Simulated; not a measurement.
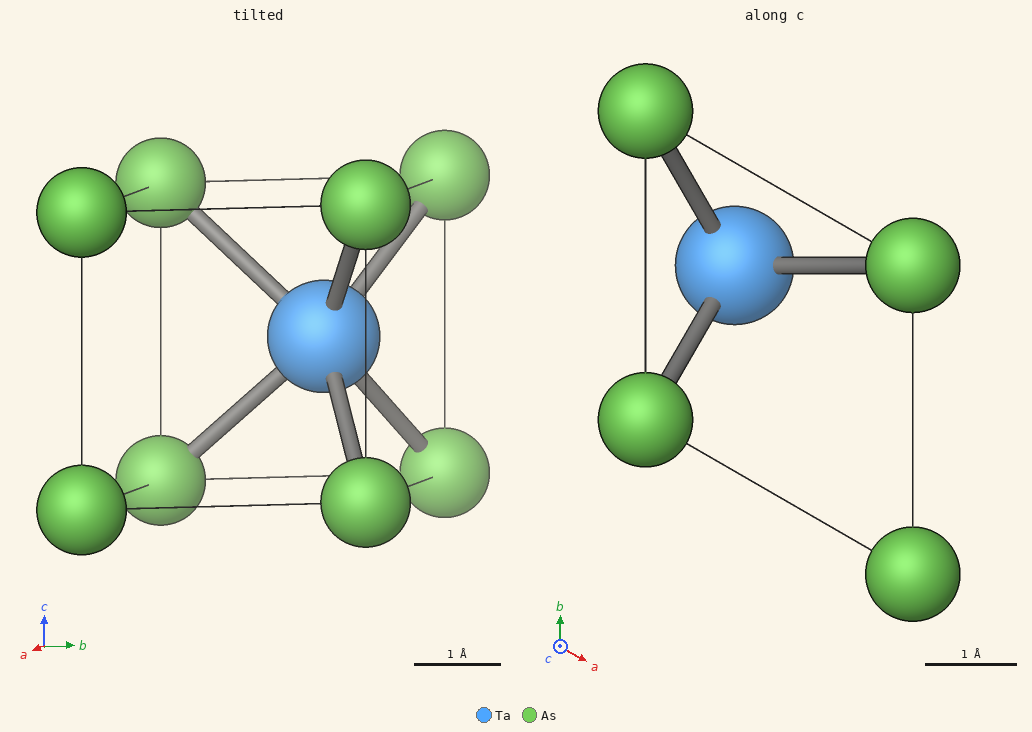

Shown here is a ball-and-stick view of the crystal, taken slightly off an axis and along the c axis. One conventional unit cell is framed, with atoms on its boundary repeated. Cell: a = 3.41 Å, b = 3.41 Å, c = 3.48 Å, α = 90.00°, β = 90.00°, γ = 120.00°.

It goes back to a structure type filled with these elements by a generator (whether the compound takes this form wasn't checked). Earlier steps of the study may have refined or changed the cell and positions. It went into a calculation with the program.

Q: What structure is drawn here?

A: Formula: TaAs. It belongs to space group P-6m2 (No. 187) and has a primitive hexagonal lattice. The prototype is tungsten carbide (WC) type. The cell comprises 1 formula unit: 1 Ta, 1 As. Each Ta atom is coordinated by six As in a trigonal prismatic arrangement at about 2.6 Å. Each As atom has six Ta in a trigonal prismatic arrangement at about 2.6 Å around it. Some metal-metal contacts may not be counted. The bonds build a three-dimensional framework.

Calculation details: DFT PBE, scalar-relativistic, plane waves, PAW; a kinetic-energy cutoff of 420 eV, an 18×18×16 sampling of the Brillouin zone, Gaussian smearing of 0.1 eV, no spin polarisation.

Q: Is it conducting or gapped at this level?

A: No gap: in this calculation bands cross the Fermi level.

Q: What net charge does each kind of atom have (Bader)?

A: Ta +1.11 e; As -1.11 e.

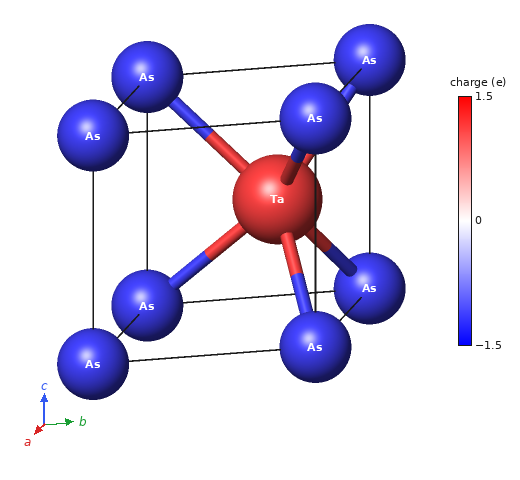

The atoms coloured by those charges. The run's cell of 2 atoms is drawn.

Q: Do the forces and the stress vanish for this geometry?

A: Yes. All forces vanish to within 0.01 eV/Å. The pressure is 0.0 GPa, close to zero.

Time and hardware: the PBE single point behind this (2 atoms in its input) took 61 s of wall time on one thread of Arm Neoverse V2, with a peak memory of 0.52 GiB. Command: `dft run input.yaml --threads 1 --pin off --max-ram 2048MiB --backend cpu --events-out ev --progress --plain --runs-dir out`. The host was shared, so the time is rough. The program was a development build.
